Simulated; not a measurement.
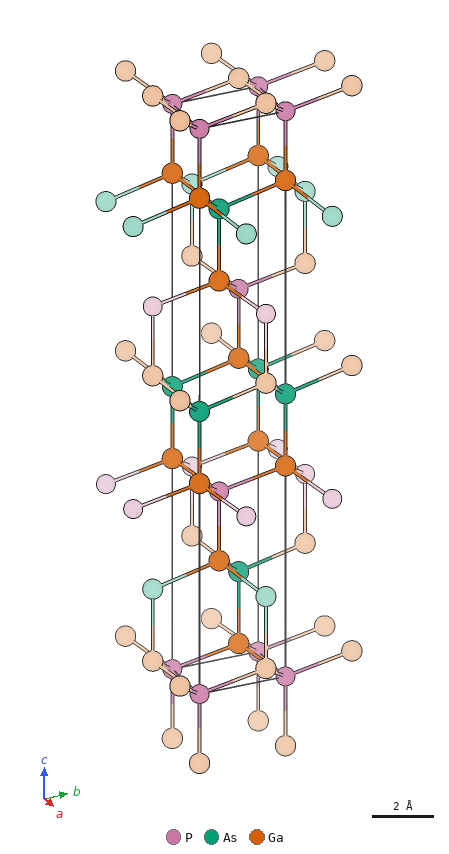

An orthographic ball-and-stick view of the structure, slightly off an axis. The conventional unit cell is outlined; an atom on or near a face, edge or corner is repeated at each equivalent position. The bonded neighbours beyond the faces are included, in fainter colours.

Ga$_{2}$AsP, space group R3m (No. 160), a = 3.930 Å, b = 3.930 Å, c = 19.260 Å, α = 90.00°, β = 90.00°, γ = 120.00°. The structure was taken from a structure type filled with these elements by a generator (whether the compound takes this form wasn't checked). Earlier steps of the study may have refined or changed the cell and positions. It was the input of a calculation with the program.

This one geometry was computed with an electronic-structure code (DFT, plane waves, PAW) at three levels of theory: PBE, r2SCAN and PBE with spin-orbit coupling. It was relaxed beforehand with r2SCAN.

Question: Which level gives the highest pressure at this volume, and what does that say about its equilibrium volume?

Answer: Highest: PBE (2.6 GPa) and PBE with spin-orbit coupling (2.6 GPa), which points to the largest equilibrium volume. Lowest, with the smallest volume: r2SCAN (0.0 GPa). Levels within 0.5 GPa of each other can't be told apart.

Question: How does the band gap change with the level of theory?

Answer: PBE with spin-orbit coupling: a gap of 0.91 eV, direct; PBE: a gap of 1.00 eV, direct; r2SCAN: a gap of 1.46 eV, direct.

Question: Collect the results in a table.

Answer:
| level | cutoff (eV) | k-mesh of the run's cell | gap (eV) | pressure (GPa) |
| --- | --- | --- | --- | --- |
| PBE | 420 | 8×8×8 | 1.00 | 2.6 |
| r2SCAN | 500 | 8×8×8 | 1.46 | 0.0 |
| PBE with spin-orbit coupling | 420 | 8×8×8 | 0.91 | 2.6 |

Gaps are taken on the k-mesh or band path of each run.

Cost: 3 timed runs behind this (inputs of 4 atoms) took 16 to 53 s of wall time each, on 2 threads of Arm Neoverse V1. Of these: PBE band structure, 16 s; r2SCAN single point, 29 s. Launch command: `dft run input.yaml --threads 2 --pin off --max-ram 2211MiB --backend cpu --events-out ev --progress --plain --runs-dir out`. The times give a sense of scale, and aren't a controlled comparison. The hosts were shared, so the times are rough. The program was a development build.
